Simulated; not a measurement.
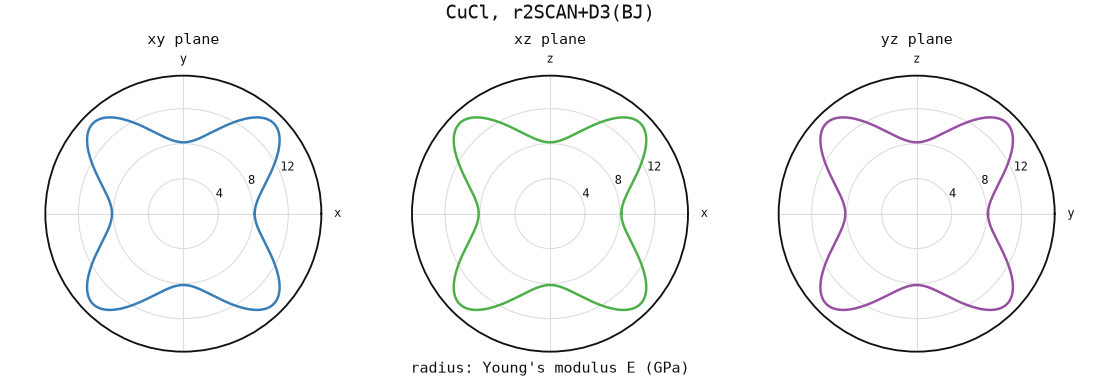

The figure shows the Young's modulus as a function of direction in the xy, xz and yz planes for CuCl, space group F-43m (No. 216) (cell built by us, not taken from a database).

The given structure:
```xyz
2
Lattice="0.0000 2.6121 2.6121 2.6121 0.0000 2.6121 2.6121 2.6121 0.0000" Properties=species:S:1:pos:R:3 pbc="T T T"
Cu    0.0000    0.0000    0.0000
Cl    1.3060    1.3060    1.3060
```

Calculation: elastic stress-strain coefficients at zero temperature from small strains of the given cell, Voigt order xx yy zz yz xz xy, Cartesian axes of the cell vectors; plane waves with PAW datasets, Γ-centred k mesh. Level: r2SCAN with D3(BJ), no spin polarisation.

wave cutoff 500 eV; k mesh 10×10×10; occupations fixed; ions relaxed; strain amplitude 0.002.

This calculation gives: bulk modulus 79.2 GPa, shear modulus 4.8 GPa, least Young's modulus over all directions 8.2 GPa and largest 19.8 GPa.

Now the cell is expanded by 5.3 % in volume, to 18.76 Å³/atom. Predict the effect.

The bulk modulus falls from 79.2 to 61.7 GPa (−22 %), the shear modulus rises from 4.8 to 8.1 GPa (+69 %), the least Young's modulus over all directions rises from 8.2 to 13.6 GPa (+66 %) and the largest rises from 19.8 to 32.7 GPa (+65 %). The shift of the bulk modulus amounts to a pressure derivative K′ = −d ln K/d ln V of 4.86.

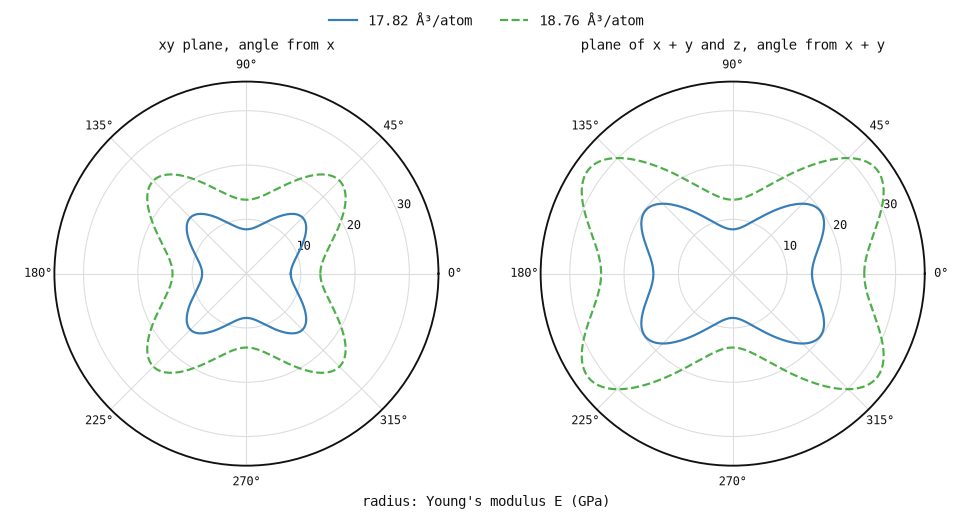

The two results together.

For both, limits of the calculation: dispersion damping borrowed.

Time and hardware: of two timed runs behind this (r2SCAN+D3(BJ) elastic-constant; inputs of 2 atoms), the shorter needed 7.9 min of wall time and the longer 9 min, on one thread of Arm Neoverse N1. Launch command: `dft run input.yaml --threads 1 --pin off --max-ram 2560MiB --backend cpu --events-out ev --progress --plain --runs-dir out`. The hosts were shared, so the times are rough. The program was a development build.
